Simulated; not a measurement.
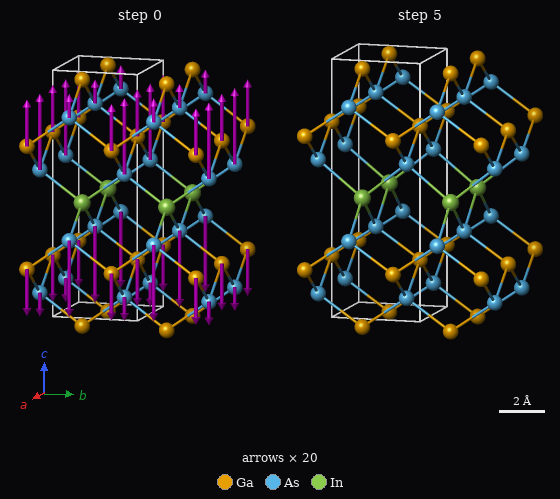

The structure of solid InGa₃As₄ (a generated structure, set up in P-4m2) before (left) and after (right) a relaxation, at one scale. The purple arrows give the displacements (the part carried along by the change of the cell is left out), 20 times their true length.

The picture is a ball-and-stick view of the cell of the calculation, repeated 2 × 2 × 1 with one cell outlined, seen slightly off an axis.

Theory: DFT, PBE, plane waves, PAW. Set-up: plane-wave cutoff 420 eV; k-point mesh 6 × 6 × 2; occupations fermi dirac; smearing width 0.02 eV; no spin polarisation; cell and atoms relaxed; force threshold 0.005 eV/Å.

**What changed between the two?**

The largest moves relative to the cell, 0.17 Å, are those of As atoms. By element the largest moves are As 0.17 Å, Ga 0.11 Å. In stays in place. The drawn cell changes as follows: a = b 3.962 → 4.139 Å (+4.5 %), c 11.205 → 11.744 Å (+4.8 %); the volume changes by +14.4 %. Among the contacts that change: As–In 2.426 → 2.641 Å, As–Ga 2.426 → 2.507 Å. Bond angles that change, for instance: In–As–In 109.5° → 103.2°, As–In–As 109.5° → 103.2°, As–In–As 109.5° → 112.7°. The space group stays P-4m2 (No. 115). The energy falls by 135 meV per atom in 4 accepted moves (5 points after the start). The largest force component goes from 2.1 to 0.0018 eV/Å. The pressure goes from 11.32 to 0.02 GPa. At 1 point the geometry stayed and the basis and grid were re-selected for the new cell (energy shift of 0.8 meV per atom at most each time). The run took 15 s on 4 threads of Intel(R) Xeon(R) 6975P-C (Granite Rapids), with other jobs on the host, peak memory 0.76 GiB.
